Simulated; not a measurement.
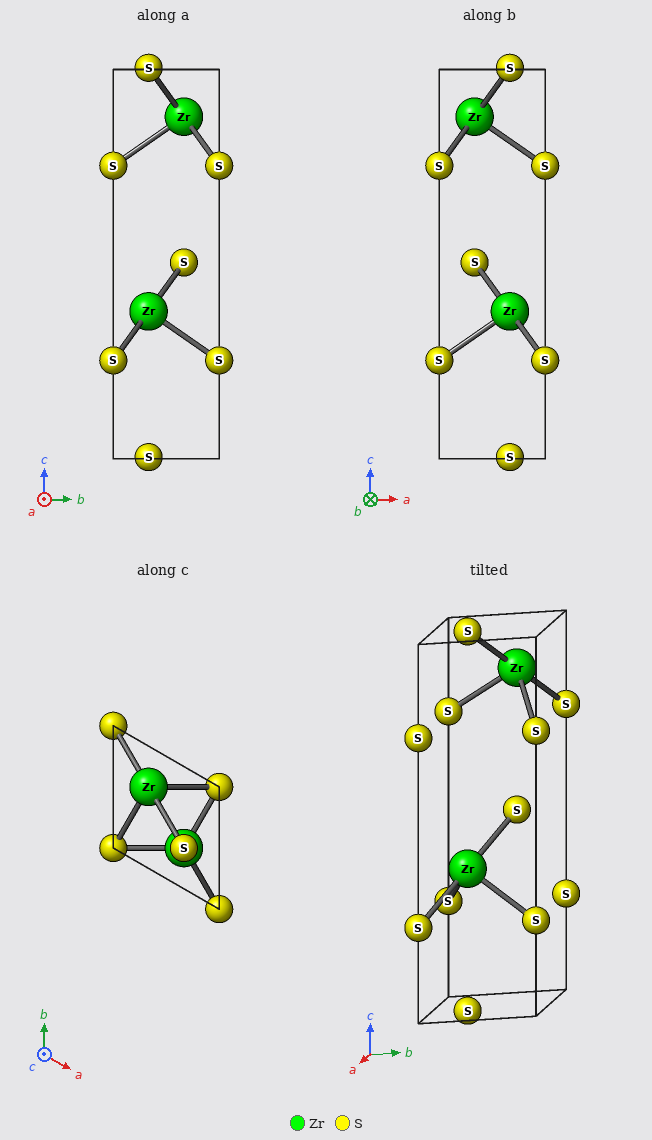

The image is a ball-and-stick drawing of a crystal, viewed along the a axis, along the b axis, along the c axis and slightly off an axis. The wireframe shows the conventional unit cell.

Lattice parameters: a = 3.639 Å, b = 3.639 Å, c = 11.590 Å, α = 90.00°, β = 90.00°, γ = 120.00°. Put a along x and b in the xy plane.

Q: Record the structure as a POSCAR file, with free fractional coordinates to two decimals.

A:
```
Zr S
1.0
     3.639    0.000    0.000
    -1.820    3.152    0.000
     0.000    0.000   11.590
Zr S
2 4
Direct
  0.3333 0.6667 0.88
  0.6667 0.3333 0.38
  0.00 0.00 0.75
  0.6667 0.3333 0.00
  0.3333 0.6667 0.50
  0.00 0.00 0.25
```

The initial geometry was a structure type filled with these elements by a generator (whether the compound takes this form wasn't checked). Earlier steps of the study may have refined or changed the cell and positions. The program was used for an electronic-structure calculation on it.

Run time: the PBE+D3(BJ) single point behind this (12 atoms in its input) took 4.8 s on one thread of Arm Neoverse V2, with a peak memory of 0.44 GiB. The host was shared with other jobs. The program was a development build.
